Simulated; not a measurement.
Ti

The calculation's input:

```
crystal:
  lattice:
    - [0.0, 2.7838202825, 2.7838202825]
    - [2.7838202825, 0.0, 2.7838202825]
    - [2.7838202825, 2.7838202825, 0.0]
  atoms:
    - { symbol: Ti, position: [0.125, 0.125, 0.125] }
    - { symbol: Ti, position: [0.875, 0.875, 0.875] }
hamiltonian:
  xc: r2scan
  pseudopotentials:
    kind: paw
    paw:
      Ti: "pseudopotentials/Ti.paw"
basis:
  ecutwfc: 500
  fft_grid_basis: typed
kpoints:
  mp_grid: { grid: [11, 11, 11], shift: [0, 0, 0] }
magnetization:
  spin_polarized: false
scf:
  occupations: { method: fermi_dirac, width: 0.1 }
  lower_state_search: "off"
output:
  stress: true
  write_density: true
  write_potential: true
  elf: true
  volumetric_format: npy
```

Command:

```sh
dft run input.yaml --threads 1 --pin off --max-ram 3584MiB --backend cpu --events-out ev --progress --plain --runs-dir out
```

Below, planes, directions and counts refer to the conventional cell (a = 5.57 Å, b = 5.57 Å, c = 5.57 Å, α = 90.00°, β = 90.00°, γ = 90.00°).

Space group Fd-3m; set up as Ti, diamond; a generated structure, not necessarily the stable one; a base cell at its own volume; computed without spin polarisation.

The calculation used DFT, r2SCAN, plane waves (500 eV) with PAW, scalar-relativistic.

Q: Predict the valence pseudo-density and electron localisation function between the atoms.

A: Ti–Ti (2.41 Å): the density is about 0.3 e/Å³ at the midpoint; the ELF is about 0.10 at the midpoint (no localised pair shows between them).

Q: Does the calculation give a band gap?

A: It is metallic or semimetallic at this level of theory: no gap opens.

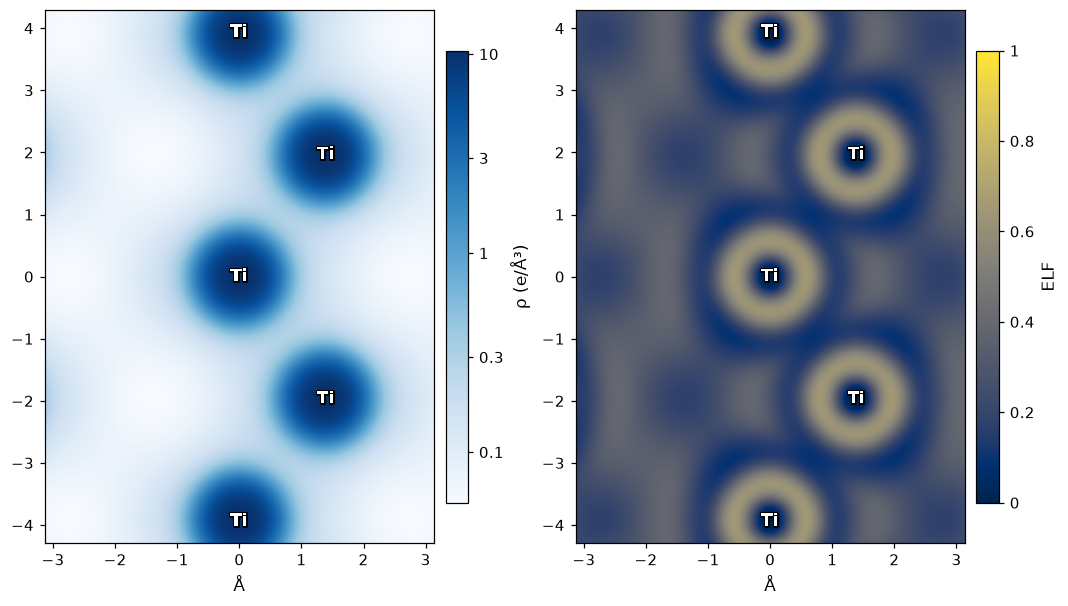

Computed valence pseudo-density and electron localisation function on the (110) plane of the conventional cell, in this order. 

Core electrons are frozen (PAW), and the valence fields are smoothed inside the atomic spheres.

The r2SCAN equation of state behind this (2 atoms in its input) needed 12 s of wall time on one thread of Intel Xeon Platinum 8259CL (Skylake/Cascade Lake). The host was shared with other jobs. The program was a development build.
